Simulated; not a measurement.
## Electronic structure of Zr₂S in real space

```cif
data_structure
_symmetry_space_group_name_H-M 'P 1'
_symmetry_Int_Tables_number 1
_cell_length_a 3.5481
_cell_length_b 3.5481
_cell_length_c 5.5991
_cell_angle_alpha 90.000
_cell_angle_beta 90.000
_cell_angle_gamma 120.000
_cell_volume 61.04
loop_
_atom_site_label
_atom_site_type_symbol
_atom_site_fract_x
_atom_site_fract_y
_atom_site_fract_z
_atom_site_occupancy
Zr1 Zr 0.33333 0.66667 0.27666 1
Zr2 Zr 0.66667 0.33333 0.72334 1
S1 S 0.00000 0.00000 0.00000 1
```

Space group P-3m1; a structure generated by program, which may or may not match a known phase.

Computed with DFT PBE, scalar-relativistic, plane waves, PAW.

Core electrons are frozen (PAW), and the valence fields are smoothed inside the atomic spheres.

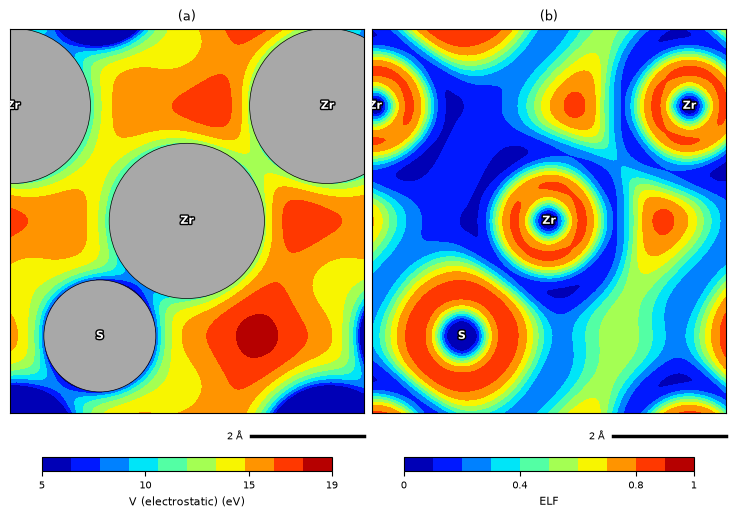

Figure 1. (a) electrostatic potential (local pseudopotential plus Hartree) felt by an electron; (b) electron localisation function on the (110) plane of the conventional cell. Grey discs cover the atomic cores in the potential map.

What does the map show?

Answer. The section cuts through Zr and S sites. Zr–S (2.57 Å): the ELF peaks at about 0.85 in the valence shell of S, 0.8 Å from its nucleus, and is about 0.25 at the midpoint (no localised pair shows between them). The ELF has a maximum of about 0.85 in the space between the atoms, 2.1 Å from four Zr atoms, on no atom or two-centre bond. The features right at Zr lie inside the PAW spheres, where the map follows smoothed inner orbitals and isn't to be read closely. Outside the cores the potential energy rises away from the atoms and is highest about 2.4 Å from the nearest atoms; its zero is arbitrary.

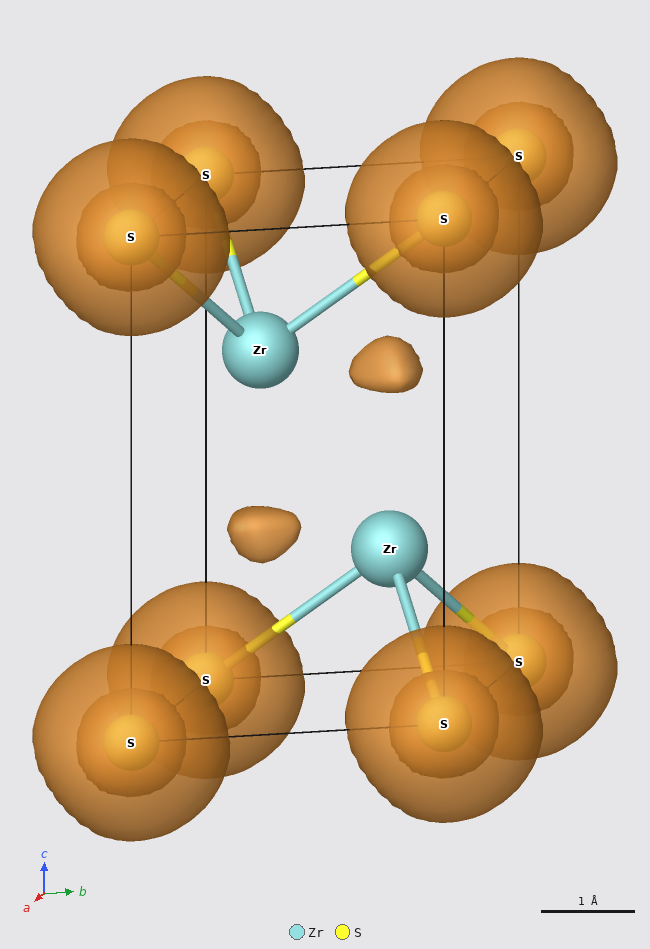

Figure 2. Isosurface of the electron localisation function at 0.75 (orange), seen slightly off an axis. Core shells and regions of very low density are left out. Sticks mark near contacts.

Identify the bonds, lone pairs and shells in this picture.

Answer. At this value the surface marks out one region wrapped around S (its valence shell) and two pockets between the atoms, centred on no nucleus (multi-centre or interstitial), counted in one cell of 3 atoms. Any copies at cell faces, edges or corners count once.

Does the calculation give a band gap?

Answer. It has no gap at the Fermi level in this calculation.

How much charge does the calculation move between the atoms?

Answer. Electrons move from Zr towards S. Bader charges: Zr +0.77 and S −1.55 e.

A run of the PBE single point behind this (3 atoms in its input) needed 60 s of wall time on one thread of Arm Neoverse V2, with a peak memory of 0.65 GiB. The command was `dft run input.yaml --threads 1 --pin off --max-ram 2560MiB --backend cpu --events-out ev --progress --plain --runs-dir out`. The host was shared, and the program was a development build.
